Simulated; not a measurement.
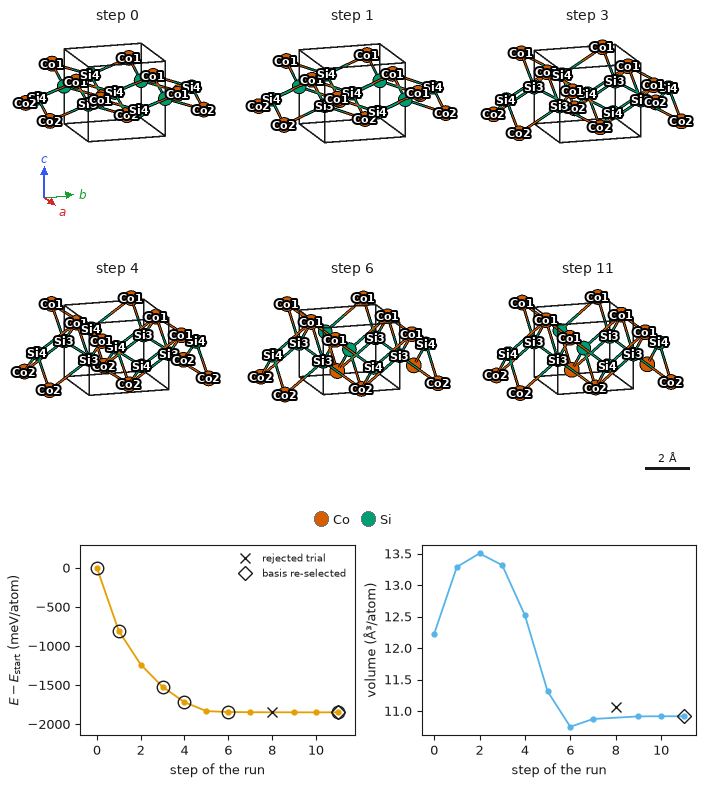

Frames of a relaxation of solid CoSi (a generated structure, set up in P4/nmm) (coarse preliminary run), marked on the history of the run. The picture is a ball-and-stick view of the cell of the calculation, seen slightly off an axis.

The calculation used DFT PBE, scalar-relativistic, plane waves, PAW.

Input
```yaml
crystal:
  lattice:
    - [3.71521316, 0.0, 0.0]
    - [0.0, 3.71521316, 0.0]
    - [0.0, 0.0, 3.54272281]
  atoms:
    - { symbol: Co, position: [0.5, 0.0, 0.68386539], spin: 3.0 }
    - { symbol: Co, position: [0.0, 0.5, 0.31613461], spin: 3.0 }
    - { symbol: Si, position: [0.0, 0.0, 0.5] }
    - { symbol: Si, position: [0.5, 0.5, 0.5] }
basis:
  ecutwfc: 420
kpoints:
  mp_grid: { grid: [6, 6, 6] }
hamiltonian:
  xc: pbe
scf:
  occupations: { method: gaussian, width: 0.1 }
  lower_state_search: "off"
output:
  forces: true
  stress: true
  eigenvalues: true
  populations: true
magnetization:
  spin_polarized: true
relax:
  adjacent_minimum: "off"
  f_tol: 0.04
  max_steps: 70
  cell: { stress_tol: 0.4 }
```

Launched with:
```bash
dft run input.yaml --threads 1 --pin off --max-ram 2560MiB --backend cpu --events-out ev --progress --plain --runs-dir out
```

**What happens along the run?**

Over 9 accepted moves (11 points after the start) the energy falls by 1848 meV per atom. Largest force component: 6.2 eV/Å at the start, 0.015 eV/Å at the end. Pressure: 69.11 GPa at the start and 0.06 GPa at the end. The line search rejected the trial step at point 8 of the run, counted from 0. The SCF was repeated once at an unchanged geometry on a basis and grid sized afresh for the cell, which shifted the energy by 0.6 meV per atom at most. The largest moves relative to the cell, 0.85 Å, are those of Co1 and Co2. Co2 goes along −c. Si stays in place. The volume changes by −10.7 %, with a = b 3.715 → 3.643 Å (−1.9 %), c 3.543 → 3.290 Å (−7.1 %). Near-neighbour distances that change, for instance: Co1–Si3 3.437 → 2.588 Å, Co1–Si3 (another image) 1.969 → 2.329 Å. New near contacts form, among them: Co1–Si3 (3.44 → 2.59 Å), Co1–Si4 (3.44 → 2.59 Å), Co2–Si3 (3.44 → 2.59 Å), Co2–Si4 (3.44 → 2.59 Å). Bond angles that change, for instance: Si3–Co1–Si3 141.4° → 102.9°, Co1–Si3–Co1 141.4° → 102.9°, Co1–Si3–Co2 96.3° → 112.9°. The space group stays P4/nmm (No. 129). The program noted that the starting moments weren't kept. Energy changes below include the shifts from bases selected anew. From step 0 to 1: Co atoms move most (0.13 Å), volume +8.7 %, energy −808 meV per atom. From step 1 to 3: Co atoms move most (0.38 Å), volume +0.2 %, energy −714 meV per atom. From step 3 to 4: Co atoms move most (0.19 Å), volume −6.0 %, energy −196 meV per atom. From step 4 to 6: Co atoms move most (0.22 Å), volume −14.1 %, energy −126 meV per atom. From step 6 to 11: Co atoms move most (0.05 Å), volume +1.6 %, energy −4.0 meV per atom.

```json
{"step": "0", "E − E(0), meV/atom": "0.00", "largest force component, eV/Å": "6.1812", "pressure, GPa": "69.11", "volume, Å³/atom": "12.225", "note": ""}
{"step": "1", "E − E(0), meV/atom": "-807.63", "largest force component, eV/Å": "4.4302", "pressure, GPa": "24.04", "volume, Å³/atom": "13.288", "note": ""}
{"step": "2", "E − E(0), meV/atom": "-1236.62", "largest force component, eV/Å": "3.5767", "pressure, GPa": "3.02", "volume, Å³/atom": "13.503", "note": ""}
{"step": "3", "E − E(0), meV/atom": "-1521.98", "largest force component, eV/Å": "2.1268", "pressure, GPa": "-9.58", "volume, Å³/atom": "13.316", "note": ""}
{"step": "4", "E − E(0), meV/atom": "-1718.12", "largest force component, eV/Å": "0.8126", "pressure, GPa": "-13.75", "volume, Å³/atom": "12.520", "note": ""}
{"step": "5", "E − E(0), meV/atom": "-1833.09", "largest force component, eV/Å": "0.1859", "pressure, GPa": "-6.29", "volume, Å³/atom": "11.312", "note": ""}
{"step": "6", "E − E(0), meV/atom": "-1844.17", "largest force component, eV/Å": "0.0082", "pressure, GPa": "1.47", "volume, Å³/atom": "10.750", "note": ""}
{"step": "7", "E − E(0), meV/atom": "-1847.01", "largest force component, eV/Å": "0.0123", "pressure, GPa": "-0.11", "volume, Å³/atom": "10.873", "note": ""}
{"step": "8", "E − E(0), meV/atom": "-1843.48", "largest force component, eV/Å": "0.3234", "pressure, GPa": "-0.20", "volume, Å³/atom": "11.061", "note": "rejected"}
{"step": "9", "E − E(0), meV/atom": "-1848.47", "largest force component, eV/Å": "0.0770", "pressure, GPa": "-0.49", "volume, Å³/atom": "10.915", "note": ""}
{"step": "10", "E − E(0), meV/atom": "-1848.72", "largest force component, eV/Å": "0.0149", "pressure, GPa": "0.10", "volume, Å³/atom": "10.917", "note": ""}
{"step": "11", "E − E(0), meV/atom": "-1848.16", "largest force component, eV/Å": "0.0149", "pressure, GPa": "0.06", "volume, Å³/atom": "10.917", "note": "same geometry, new basis"}
```

Run time: the PBE cell relaxation behind this (4 atoms in its input) took 2.1 min of wall time on one thread of Arm Neoverse V1, with a peak memory of 0.38 GiB. The host was shared, and the program was a development build.
